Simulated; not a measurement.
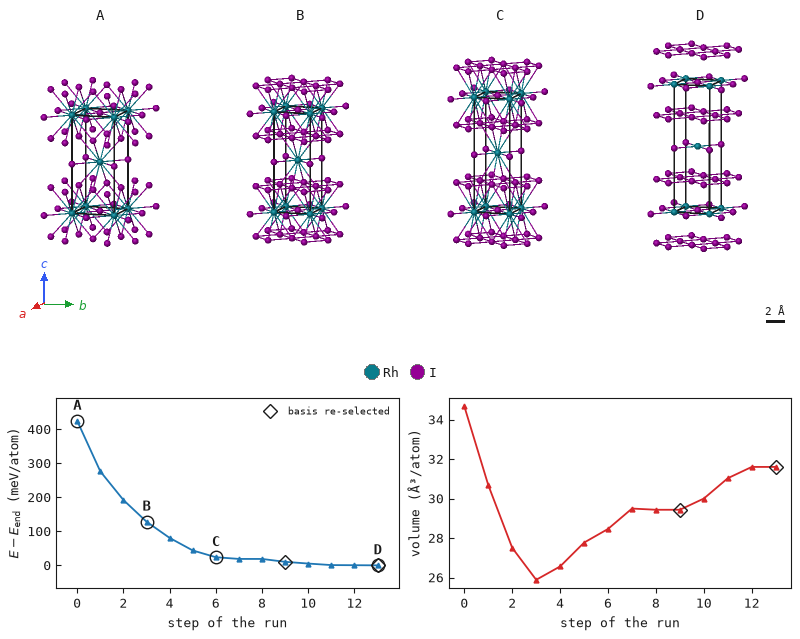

Frames of a relaxation of solid RhI3 (built on the TiAl3-139 type type), marked on the history of the run. Style: ball-and-stick. Shown: the conventional cell (2 times the calculation's cell), slightly off an axis. Lengths and directions refer to the drawn axes.

Method: DFT, PBEsol, plane waves, PAW. Settings: plane-wave cutoff 420 eV; k-point mesh 6 × 6 × 6; occupations fermi dirac; smearing width 0.03 eV; no spin polarisation; cell and atoms relaxed; force threshold 0.01 eV/Å; at most 120 steps.

> Describe the path.

No atom moves by more than 0.005 Å relative to the cell. The volume changes by −8.8 %, with a = b 4.984 → 4.171 Å (−16.3 %), c 11.164 → 14.533 Å (+30.2 %). Among the contacts that change: I–Rh 3.524 → 2.949 Å, I–I 3.524 → 2.949 Å, I–Rh 3.742 → 4.189 Å. The space group stays I4/mmm (No. 139). Over 11 accepted moves (13 points after the start) the energy falls by 425 meV per atom. All forces vanish by symmetry, so only the cell relaxes. The pressure goes from −6.13 to −0.01 GPa. At 2 points the geometry stayed and the basis and grid were re-selected for the new cell (energy shift of 8.5 meV per atom at most each time). Cost: 69 s on 2 threads of Intel(R) Xeon(R) Processor @ 2.70GHz (shared host), peak memory 0.58 GiB. Energy changes below include the shifts from bases selected anew. From step 0 to 3: volume −25.3 %, energy −296 meV per atom. From step 3 to 6: volume +10.0 %, energy −104 meV per atom. From step 6 to 13: volume +11.0 %, energy −23.9 meV per atom.

```tsv
step	E − E(0), meV/atom	pressure, GPa	volume, Å³/atom	note
0	0.00	-6.13	34.666	
1	-148.49	-4.42	30.676	
2	-232.57	-0.81	27.500	
3	-296.35	3.39	25.884	
4	-344.02	2.81	26.562	
5	-380.89	1.30	27.769	
6	-400.79	1.12	28.461	
7	-405.80	-0.05	29.493	
8	-405.87	0.00	29.432	
9	-414.36	0.53	29.432	same geometry, new basis
10	-419.42	0.34	30.000	
11	-423.92	0.16	31.029	
12	-424.27	-0.02	31.602	
13	-424.70	-0.01	31.602	same geometry, new basis
```
